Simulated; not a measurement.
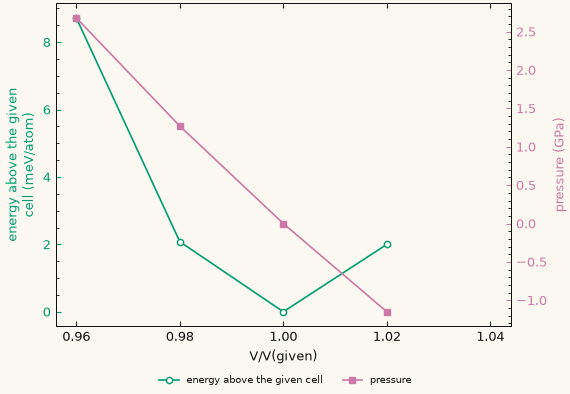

Plotted: energy above the given cell and pressure against V/V(given) for LaSi, space group Pnma (No. 62) (cell built by us, not taken from a database).

Cell as given: a = 8.597 Å, b = 4.094 Å, c = 6.158 Å, α = 90.00°, β = 90.00°, γ = 90.00°; 8 atoms.

Computed with an electronic-structure code: plane-wave density functional theory, PAW datasets, Gaussian smearing 0.05 eV: equation of state, the given zero-pressure cell scaled in volume with shape and atoms relaxed (as far as symmetry leaves them free). Level: BLYP, no spin polarisation. The state reached is without moments.

exact exchange fraction 0; fraction rule fixed; exchange screening 0 1/Å; wave cutoff 420 eV; k mesh 4×6×4.

V(given) is 27.10 Å³/atom.

The point at V/V(given) 1.04 is left out of the plot. What does the calculation give there?

| V/V(given) | energy above the given cell (meV/atom) | pressure (GPa) |
| --- | --- | --- |
| 1.04 | 7.67 | −2.18 |

Note: no spin-orbit coupling, which matters for these elements.

Timing: 5 of the runs behind this (BLYP fixed-volume relaxation; inputs of 8 atoms) needed 6.6 to 13 s of wall time each (median 12 s), on 8 threads of Arm Neoverse V2. The hosts were shared, so the times are rough. The program was a development build.
